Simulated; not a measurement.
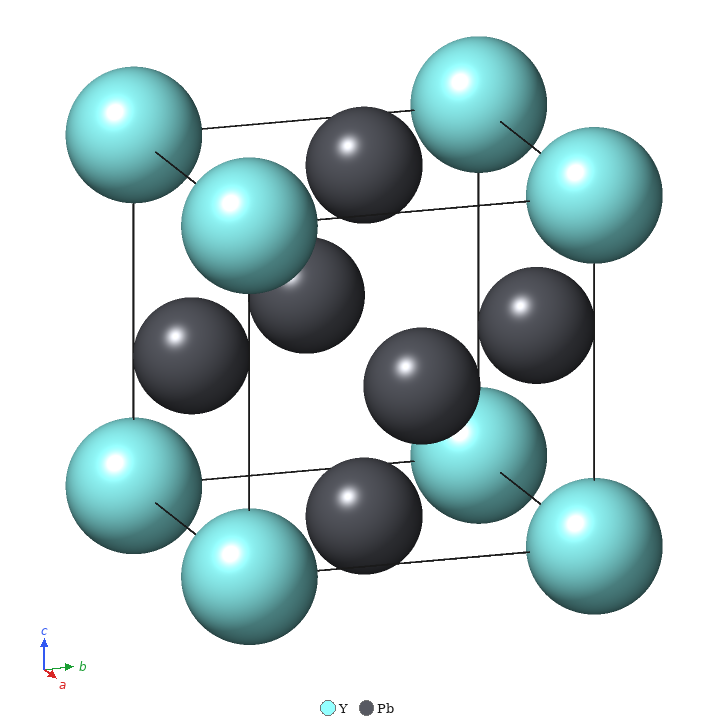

An orthographic spheres-only view of the structure, slightly off an axis. One conventional unit cell is outlined, and atoms on its boundary appear in each equivalent place.

YPb3, Cu₃Au (L1₂) type, space group Pm-3m (No. 221), a = 4.899 Å, b = 4.899 Å, c = 4.899 Å, α = 90.00°, β = 90.00°, γ = 90.00°. Provenance: a structure type known for this compound. Earlier steps of the study may have refined or changed the cell and positions. It was run through an electronic-structure code as a DFT input.

This one geometry was computed with an electronic-structure code (DFT, plane waves, PAW) at five levels of theory: LDA, PBE, PBE with spin-orbit coupling, r2SCAN and PBEsol.

Q: Which level gives the highest pressure at this volume, and what does that say about its equilibrium volume?

A: Highest: PBE (0.0 GPa) and PBE with spin-orbit coupling (-0.1 GPa), which points to the largest equilibrium volume. Lowest, with the smallest volume: LDA (-4.5 GPa). Levels within 0.5 GPa of each other can't be told apart.

Q: How does the band gap change with the level of theory?

A: All levels give a metal.

Q: Collect the results in a table.

A:
| level | cutoff (eV) | k-mesh of the run's cell | gap (eV) | pressure (GPa) |
| --- | --- | --- | --- | --- |
| LDA | 420 | 8×8×8 | metal | -4.5 |
| PBE | 420 | 8×8×8 | metal | 0.0 |
| PBE with spin-orbit coupling | 420 | 8×8×8 | metal | -0.1 |
| r2SCAN | 500 | 8×8×8 | metal | -1.2 |
| PBEsol | 420 | 8×8×8 | metal | -2.8 |

Gaps are taken on the k-mesh, the band path or extra points of each run.

Wall-clock times with 4 atoms in the input: LDA single point, 4.4 s; PBEsol single point, 4.5 s; r2SCAN single point, 11 s; PBE single point, 29 s; PBE single point with spin-orbit coupling, 42 s. They ran on 2 threads of Arm Neoverse V2. Launch command: `dft run input.yaml --threads 2 --pin off --max-ram 2662MiB --backend cpu --events-out ev --progress --plain --runs-dir out`. Each time covers all that its run computed. The hosts were shared, so the times are rough. The program was a development build.
